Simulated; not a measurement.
# CuI: a changed input and its effect

System: CuI (2 atoms in the cell).
Method of run A: DFT, PBE with spin-orbit coupling, plane waves, PAW.

The structure was built on a prototype by a generator. The geometry comes from this level: r2SCAN. Text and figures count atoms from 1; the logs count them from 0 in places.

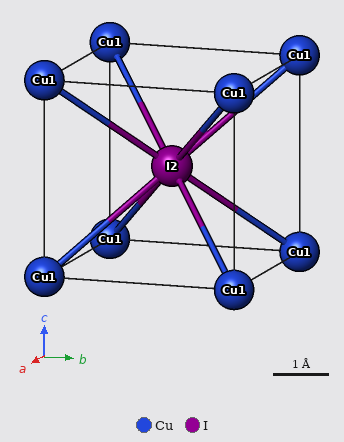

Fig. 1: The input geometry (ball-and-stick view of the cell of the calculation, seen slightly off an axis; atoms are numbered from 1 in the order of the input).

Input, run A:
```yaml
crystal:
  lattice:
    - [3.6613896848, 0.0, 0.0]
    - [0.0, 3.6613896848, 0.0]
    - [0.0, 0.0, 3.6613896848]
  atoms:
    - { symbol: Cu, position: [0.0, 0.0, 0.0] }
    - { symbol: I, position: [0.5, 0.5, 0.5] }
kpoints:
  mp_grid: { grid: [8, 8, 8] }
  band_path:
    path:
      - [0.0, 0.0, 0.0]
      - [0.0, 0.5, 0.0]
      - [0.5, 0.5, 0.0]
      - [0.5, 0.5, 0.5]
      - [0.45, 0.45, 0.0]
    npoints: 1
hamiltonian:
  xc: pbe
scf:
  occupations: { method: fermi_dirac, width: 0.02 }
  n_extra_bands: 8
magnetization:
  noncollinear: true
  spin_orbit: true
output:
  forces: true
  stress: true
  eigenvalues: true
```

Hardware: 2 threads of an Arm (aarch64) CPU, shared host.

Output, shortened to warnings, some set-up lines, iterations and results (run A):
```
Basis set: ecut = 420 eV, 949 PW (Γ), exchange–correlation on 50×50×50 points (8 copies of the dense FFT grid, shifted against one another)
Symmetry: 48 space group operations + 48 with time reversal
k-points: 35 of 512
Initial density: superposition of atomic densities (chi_scale 0.1, normalization cell, long waves kept (reshape's long-wave potential 0.00 eV rms))
[...]
SCF iter   1: F=—  HF=-14141.546021 eV  |F-HF|=—  |Δ(HF+E_count)|=         —  Δρ=9.53e-2  dr2=4.62e0  dr2_m=0.00e0 (ungated)  ethr=3.10e-3  |M|=0.00e0 ∫|m|=0.00e0 μB  …
SCF iter   2: F=—  HF=-14140.582215 eV  |F-HF|=—  |Δ(HF+E_count)|=   9.64e-1  Δρ=2.52e-2  dr2=6.81e-1  dr2_m=0.00e0 (ungated)  ethr=3.10e-3  |M|=0.00e0 ∫|m|=0.00e0 μB  …
SCF iter   3: F=—  HF=-14140.394195 eV  |F-HF|=—  |Δ(HF+E_count)|=   1.88e-1  Δρ=1.31e-2  dr2=1.51e-1  dr2_m=0.00e0 (ungated)  ethr=1.89e-3  |M|=0.00e0 ∫|m|=0.00e0 μB  …
SCF iter   4: F=—  HF=-14140.361560 eV  |F-HF|=—  |Δ(HF+E_count)|=   3.26e-2  Δρ=7.09e-3  dr2=1.10e-2  dr2_m=0.00e0 (ungated)  ethr=4.20e-4  |M|=0.00e0 ∫|m|=0.00e0 μB  …
SCF iter   5: F=—  HF=-14140.376568 eV  |F-HF|=—  |Δ(HF+E_count)|=   1.50e-2  Δρ=4.40e-3  dr2=6.49e-3  dr2_m=0.00e0 (ungated)  ethr=3.05e-5  |M|=0.00e0 ∫|m|=0.00e0 μB  …
SCF iter   6: F=—  HF=-14140.376201 eV  |F-HF|=—  |Δ(HF+E_count)|=   3.68e-4  Δρ=9.74e-4  dr2=2.64e-4  dr2_m=0.00e0 (ungated)  ethr=1.80e-5  |M|=0.00e0 ∫|m|=0.00e0 μB  …
SCF iter   7: F=—  HF=-14140.376210 eV  |F-HF|=—  |Δ(HF+E_count)|=   8.71e-6  Δρ=2.42e-4  dr2=2.60e-5  dr2_m=0.00e0 (ungated)  ethr=7.32e-7  |M|=0.00e0 ∫|m|=0.00e0 μB  …
SCF iter   8: F=—  HF=-14140.376201 eV  |F-HF|=—  |Δ(HF+E_count)|=   8.96e-6  Δρ=5.61e-5  dr2=1.38e-6  dr2_m=0.00e0 (ungated)  ethr=7.22e-8  |M|=0.00e0 ∫|m|=0.00e0 μB  …
SCF iter   9: F=-14140.376200 eV  HF=-14140.376200 eV  |F-HF|=1.12e-8  |Δ(HF+E_count)|=   1.48e-7  Δρ=6.16e-6  dr2=1.24e-8  dr2_m=0.00e0 (ungated)  ethr=2.78e-10  |M|=0.00e0 …
SCF 1 converged in 9 iterations: F = -14140.376200 eV  dr2 = 1.24e-8
NSCF: frozen V_eff on 5 k-points
SCF converged after 9 iterations
Magnetization: |M| = 0.0000 μB,  M = (+0.0000, +0.0000, +0.0000) μB
Absolute magnetization: 0.0000 μB (∫|m|)
  site 0: m = (+0.0000, +0.0000, +0.0000) μB, |m| = 0.0000 μB  (R = 1.31 Å)
  site 1: m = (+0.0000, +0.0000, +0.0000) μB, |m| = 0.0000 μB  (R = 1.31 Å)
Free energy (F): -14140.376200 eV
Harris-Foulkes:  -14140.376200 eV  (|F-HF|=1.12e-8)
Internal energy: -14140.375010 eV  (E = F + TS)
E sigma→0 (E₀):  -14140.375605 eV
Entropy (-TS):   -0.001190 eV (-0.595 meV/atom)
Fermi energy:    9.880133 eV
--- Per-component energies (eV) ---
  E_band       = -792.749202
  E_kinetic    = 489.178056
  E_local      = -6717.208578  (includes V_loc(G=0)·N_el)
  E_nonlocal   = 318.703744
  E_hartree    = 3128.049474
  E_xc         = -214.156438
  E_vxc        = -239.378061  (∫ρ·V_xc dr)
  E_paw        = -6499.683963  (= ΣΔE_a)
  E_vpaw       = -900.142061  (= ΣTr[D̂ρ^β])
  E_aug_tail   = 0.000236  (compensation charges beyond the density's cutoff)
  E_ewald      = -4645.257542
  E_smearing   = -0.001190  (= −TS)
  E_closure    = -0.000000  (closes the sum)
  Σ components = -14140.376200   (vs F -14140.376200, Δ=0.00e0)
--- Forces (eV/Å), atoms counted from 1 ---
  atom   1  Cu     0.00000000     0.00000000     0.00000000
  atom   2  I      0.00000000     0.00000000    -0.00000000
  max |Σ_I F_I| component: 1.58e-30 eV/Å
--- Stress (GPa, compression-positive) ---
       -0.190794      -0.000000       0.000000
        0.000000      -0.190794       0.000000
        0.000000       0.000000      -0.190794
  P = ⅓ Tr σ = -0.1908 GPa (-1.908 kbar)
```

The input of run B differs as follows (lines with − go, lines with + come):
```diff
-  mp_grid: { grid: [8, 8, 8] }
+  mp_grid: { grid: [4, 4, 4] }
-  xc: pbe
+  xc: hse06
-  forces: true
-  stress: true
```

How does run B compare with run A?

The total energies belong to different methods, so their difference says nothing on which is more stable or more accurate. A gap of 0.14 eV opens on the mesh, where run A has none. The functional changes from PBE to HSE06. The SCF takes 22 iterations against 9. The irreducible k-points go from 35 to 10.

Output, shortened to warnings, some set-up lines, iterations and results (run B):
```
Basis set: ecut = 420 eV, 949 PW (Γ)
Symmetry: 48 space group operations + 48 with time reversal
k-points: 10 of 64
Initial density: superposition of atomic densities (chi_scale 0.1, normalization cell, long waves kept (reshape's long-wave potential 0.00 eV rms))
[...]
SCF iter   1: F=—  HF=-14141.501002 eV  |F-HF|=—  |Δ(HF+E_count)|=         —  Δρ=9.59e-2  dr2=4.55e0  dr2_m=0.00e0 (ungated)  ethr=1.00e-1  |M|=0.00e0 ∫|m|=0.00e0 μB  …
SCF iter   2: F=—  HF=-14140.482693 eV  |F-HF|=—  |Δ(HF+E_count)|=    1.02e0  Δρ=4.93e-2  dr2=7.22e-1  dr2_m=0.00e0 (ungated)  ethr=1.26e-2  |M|=0.00e0 ∫|m|=0.00e0 μB  …
SCF iter   3: F=—  HF=-14140.324384 eV  |F-HF|=—  |Δ(HF+E_count)|=   1.58e-1  Δρ=1.43e-2  dr2=8.07e-2  dr2_m=0.00e0 (ungated)  ethr=2.01e-3  |M|=0.00e0 ∫|m|=0.00e0 μB  …
SCF iter   4: F=—  HF=-14140.312581 eV  |F-HF|=—  |Δ(HF+E_count)|=   1.18e-2  Δρ=5.43e-3  dr2=7.77e-3  dr2_m=0.00e0 (ungated)  ethr=2.20e-5  |M|=0.00e0 ∫|m|=0.00e0 μB  …
SCF iter   5: F=—  HF=-14140.318877 eV  |F-HF|=—  |Δ(HF+E_count)|=   6.30e-3  Δρ=3.79e-3  dr2=4.17e-3  dr2_m=0.00e0 (ungated)  ethr=2.16e-5  |M|=0.00e0 ∫|m|=0.00e0 μB  …
[... 15 lines ...]
SCF iter   1: F=—  HF=-14138.664285 eV  |F-HF|=—  |Δ(HF+E_count)|=         —  Δρ=9.56e-5  dr2=4.73e-6  dr2_m=0.00e0 (ungated)  ethr=4.13e-6  |M|=0.00e0 ∫|m|=0.00e0 μB  …
SCF iter   2: F=—  HF=-14138.664292 eV  |F-HF|=—  |Δ(HF+E_count)|=   6.36e-6  Δρ=6.95e-5  dr2=1.83e-6  dr2_m=0.00e0 (ungated)  ethr=1.19e-8  |M|=0.00e0 ∫|m|=0.00e0 μB  …
SCF iter   3: F=—  HF=-14138.664292 eV  |F-HF|=—  |Δ(HF+E_count)|=   4.62e-7  Δρ=2.85e-5  dr2=2.41e-7  dr2_m=0.00e0 (ungated)  ethr=5.05e-9  |M|=0.00e0 ∫|m|=0.00e0 μB  …
SCF iter   4: F=-14138.664292 eV  HF=-14138.664292 eV  |F-HF|=8.38e-8  |Δ(HF+E_count)|=   2.04e-7  Δρ=1.80e-5  dr2=9.43e-8  dr2_m=0.00e0 (ungated)  ethr=6.37e-10  |M|=0.00e0 …
SCF 3 converged in 4 iterations: F = -14138.664292 eV  dr2 = 9.43e-8
hybrid outer 2: dexx = +3.396e-6 eV, tail = 3.77e-7 eV, Δε = 1.48e-2 eV (about 9.28e-4 eV left of the loop's levels)
NSCF: frozen V_eff on 5 k-points
hybrid SCF converged: 2 outer / 10 inner (+12 warm-up), last move |dexx| = 3.40e-6 eV, tail = 3.77e-7 eV
Magnetization: |M| = 0.0000 μB,  M = (+0.0000, +0.0000, +0.0000) μB
Absolute magnetization: 0.0000 μB (∫|m|)
  site 0: m = (+0.0000, +0.0000, +0.0000) μB, |m| = 0.0000 μB  (R = 1.31 Å)
  site 1: m = (+0.0000, +0.0000, +0.0000) μB, |m| = 0.0000 μB  (R = 1.31 Å)
Free energy (F): -14138.664292 eV
Frozen-core exchange: fock
Harris-Foulkes:  -14138.664292 eV  (|F-HF|=8.38e-8)
Internal energy: -14138.663752 eV  (E = F + TS)
E sigma→0 (E₀):  -14138.664022 eV
Entropy (-TS):   -0.000541 eV (-0.270 meV/atom)
Fermi energy:    9.597113 eV
--- Per-component energies (eV) ---
  E_band       = -883.222296
  E_kinetic    = 490.797408
  E_local      = -6749.839548  (includes V_loc(G=0)·N_el)
  E_nonlocal   = 332.534501
  E_hartree    = 3157.420358
  E_xc         = -171.980969
  E_vxc        = -190.695750  (∫ρ·V_xc dr)
  E_exx        = -159.845233  (= α·E_x^exact, valence–valence)
  E_paw        = -6391.918104  (= ΣΔE_a)
  E_vpaw       = -761.147557  (= ΣTr[D̂ρ^β])
  E_aug_tail   = 0.000240  (compensation charges beyond the density's cutoff)
  E_ewald      = -4645.257542
  E_core_change = -0.574863  (= ΣΔE_core)
  E_smearing   = -0.000541  (= −TS)
  E_closure    = 0.000000  (closes the sum)
  Σ components = -14138.664292   (vs F -14138.664292, Δ=1.82e-12)
```

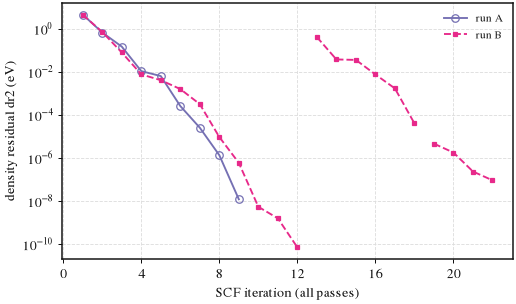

Fig. 2: Convergence of the two runs: density residual dr2 against the SCF iteration. A break in a curve parts two SCF passes. Run A takes 9 iterations in all, and run B takes 22.

The two runs side by side:

```csv
quantity,run A,run B
outcome,converged,converged
free energy per atom (eV),−7070.1881,−7069.3321
"energy per atom, smearing taken to zero (eV)",−7070.1878,−7069.3320
gap on the mesh (eV),0.00,0.14
net moment of the cell (μB),0.00,0.00
absolute moment of the cell (μB),0.00,0.00
pressure (GPa),−0.19,–
largest force (eV/Å),0.000,–
SCF iterations,9,22
irreducible k-points,35,10
plane waves at Γ,949,949
wall time (shared host),9.1 s,1.8 min
```
